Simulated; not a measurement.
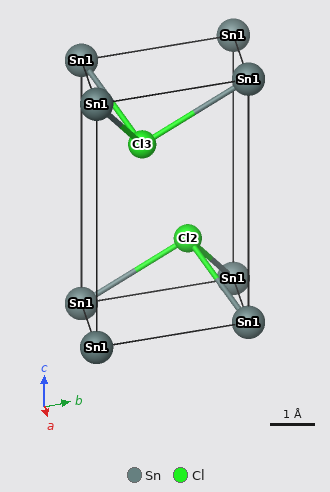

**Figure 1.** The input geometry of run 1 (ball-and-stick view of the cell of the calculation, seen at an oblique angle; atoms are numbered from 1 in the order of the input).

## SnCl2: a failed or faulty run and its cure

System: SnCl2 (P-3m1, 3 atoms in the cell).
Method of run 1: DFT, PBE, plane waves, PAW, no spin polarisation.

The structure was built on a prototype by a generator. The run did not end well. The geometry comes from this level: r2scan-rvv10. Text and figures count atoms from 1; the logs count them from 0 in places.

Input file, run 1:
```yaml
crystal:
  lattice:
    - [4.2302743314, 0.0, 0.0]
    - [-2.1151371657, 3.663525036, 0.0]
    - [0.0, 0.0, 5.7342731382]
  atoms:
    - { symbol: Sn, position: [0.0, 0.0, 0.0] }
    - { symbol: Cl, position: [0.3333333333, 0.6666666667, 0.2595520282] }
    - { symbol: Cl, position: [0.6666666667, 0.3333333333, 0.7404479718] }
kpoints:
  mp_grid: { grid: [6, 6, 4] }
hamiltonian:
  xc: pbe
scf:
  occupations: { method: fixed }
  n_extra_bands: 4
  max_iter: 1
output:
  forces: true
  stress: true
  eigenvalues: true
```

Launched with:
```bash
dft run input.yaml --threads 4 --pin off --max-ram 3686MiB --backend cpu --events-out ev --progress --plain --runs-dir out
```

Hardware: 4 threads of an x86-64 CPU, shared host.

Output, shortened to warnings, some set-up lines, iterations and results (run 1):
```
Error: did not converge after 1 iterations: dr2 = 1.79e-3 (threshold 1.00e-7), under the density mixer `msr1`, which `scf.mixing.algorithm: auto` chose by the deck's other keys (type `scf.mixing.algorithm: msr1` to keep it); at k-index 2, counted from 0 in this SCF's own list of k-points, the highest band that the last eigensolve's fill by count filled, 3.223656 eV, and the lowest that it left …
Basis set: ecut = 420 eV, 1717 PW (Γ), exchange–correlation on 60×60×80 points (8 copies of the dense FFT grid, shifted against one another)
Symmetry: 12 space group operations
k-points: 24 of 144
Initial density: superposition of atomic densities (neutral atoms: chi_scale 0, normalization atom), corrected by the library's trained network
[...]
SCF iter   1: F=—  HF=-8186.102263 eV  |F-HF|=—  |Δ(HF+E_count)|=         —  Δρ=1.18e-3  dr2=1.79e-3  ethr=1.77e-3  ⟨swp⟩=6.8  Hψ=5193  notcnv=0
preconditioner: auto → Resta (q_TF=auto, 2.251 Å⁻¹)  ε∞=2.8  [insulator: Δε(μ)=2.046 eV  Ē_g=15.704 eV  n_scr=22 (ndim 8)  ℏωp=20.8 eV  f_vac=0.093  ε∞_Penn≈2.8]
[...]
```

Q: What should be changed in this input?

A: Some settings of this run were drawn to be unusual or wrong. The run did not converge: “did not converge after 1 iterations: dr2 = 1.79e-3 (threshold 1.00e-7), under the density mixer `msr1`, which `scf.mixing.algorithm: auto` chose by the deck's other keys (type `scf.mixing.algorithm: msr1` to keep it) …” Its last values aren't those of a finished run.

A run of the same system that converges differs from this input as follows (lines with − go, lines with + come):
```diff
-  max_iter: 1
```

Output, shortened to warnings, some set-up lines, iterations and results (run 2):
```
Basis set: ecut = 420 eV, 1717 PW (Γ), exchange–correlation on 60×60×80 points (8 copies of the dense FFT grid, shifted against one another)
Symmetry: 12 space group operations
k-points: 24 of 144
Initial density: superposition of atomic densities (neutral atoms: chi_scale 0, normalization atom), corrected by the library's trained network
[...]
SCF iter   1: F=—  HF=-8186.103512 eV  |F-HF|=—  |Δ(HF+E_count)|=         —  Δρ=1.26e-3  dr2=2.23e-3  ethr=1.77e-3  ⟨swp⟩=5.0  Hψ=1916  notcnv=0  defer=41
SCF iter   2: F=—  HF=-8186.102137 eV  |F-HF|=—  |Δ(HF+E_count)|=   1.37e-3  Δρ=7.10e-4  dr2=3.70e-4  ethr=7.95e-6  ⟨swp⟩=2.2  Hψ=1017  notcnv=0  defer=45
SCF iter   3: F=—  HF=-8186.102272 eV  |F-HF|=—  |Δ(HF+E_count)|=   1.34e-4  Δρ=3.12e-4  dr2=1.05e-4  ethr=1.32e-6  ⟨swp⟩=2.8  Hψ=737  notcnv=0  defer=45
SCF iter   4: F=—  HF=-8186.102357 eV  |F-HF|=—  |Δ(HF+E_count)|=   8.52e-5  Δρ=5.54e-5  dr2=5.54e-6  ethr=3.74e-7  ⟨swp⟩=2.0  Hψ=617  notcnv=0  defer=25
SCF iter   5: F=—  HF=-8186.102352 eV  |F-HF|=—  |Δ(HF+E_count)|=   4.42e-6  Δρ=2.96e-5  dr2=5.19e-7  ethr=1.98e-8  ⟨swp⟩=2.0  Hψ=635  notcnv=0  defer=13
SCF iter   6: F=-8186.102354 eV  HF=-8186.102354 eV  |F-HF|=5.21e-8  |Δ(HF+E_count)|=   1.19e-6  Δρ=5.00e-6  dr2=3.41e-8  ethr=3.57e-10  ⟨swp⟩=8.5  Hψ=2661  notcnv=0
SCF 1 converged in 6 iterations: F = -8186.102354 eV  dr2 = 3.41e-8
SCF converged after 6 iterations
Free energy (F): -8186.102354 eV
Harris-Foulkes:  -8186.102354 eV  (|F-HF|=5.21e-8)
Internal energy: -8186.102354 eV  (E = F + TS)
E sigma→0 (E₀):  -8186.102354 eV
Fermi energy:    3.702358 eV
--- Per-component energies (eV) ---
  E_band       = -202.205444
  E_kinetic    = 505.798159
  E_local      = -1815.530014  (includes V_loc(G=0)·N_el)
  E_nonlocal   = 23.662701
  E_hartree    = 881.542396
  E_xc         = -597.827882
  E_vxc        = -340.539776  (∫ρ·V_xc dr)
  E_paw        = -5448.515437  (= ΣΔE_a)
  E_vpaw       = -338.680513  (= ΣTr[D̂ρ^β])
  E_aug_tail   = 0.000182  (compensation charges beyond the density's cutoff)
  E_ewald      = -1735.232458
  E_smearing   = -0.000000  (= −TS)
  E_closure    = -0.000000  (closes the sum)
  Σ components = -8186.102354   (vs F -8186.102354, Δ=0.00e0)
--- Forces (eV/Å), atoms counted from 1 ---
  atom   1  Sn     0.00000000    -0.00000000     0.00000000
  atom   2  Cl     0.00000000    -0.00000000     0.03825682
  atom   3  Cl     0.00000000     0.00000000    -0.03825682
  max |Σ_I F_I| component: 2.63e-31 eV/Å
--- Stress (GPa, compression-positive) ---
        1.733689       0.000000      -0.000000
        0.000000       1.733689       0.000000
       -0.000000       0.000000       1.675144
  P = ⅓ Tr σ = 1.7142 GPa (17.142 kbar)
```

The two runs side by side:

| quantity | run 1 | run 2 |
| --- | --- | --- |
| outcome | not converged | converged |
| free energy per atom (eV) | – | −2728.7008 |
| gap on the mesh (eV) | – | 2.04 |
| pressure (GPa) | – | 1.71 |
| volume per atom (Å³) | – | 29.62 |
| largest force (eV/Å) | – | 0.038 |
| SCF iterations | – | 6 |
| irreducible k-points | – | 24 |
| plane waves at Γ | – | 1717 |
| wall time (shared host) | 0.95 s | 1.8 s |
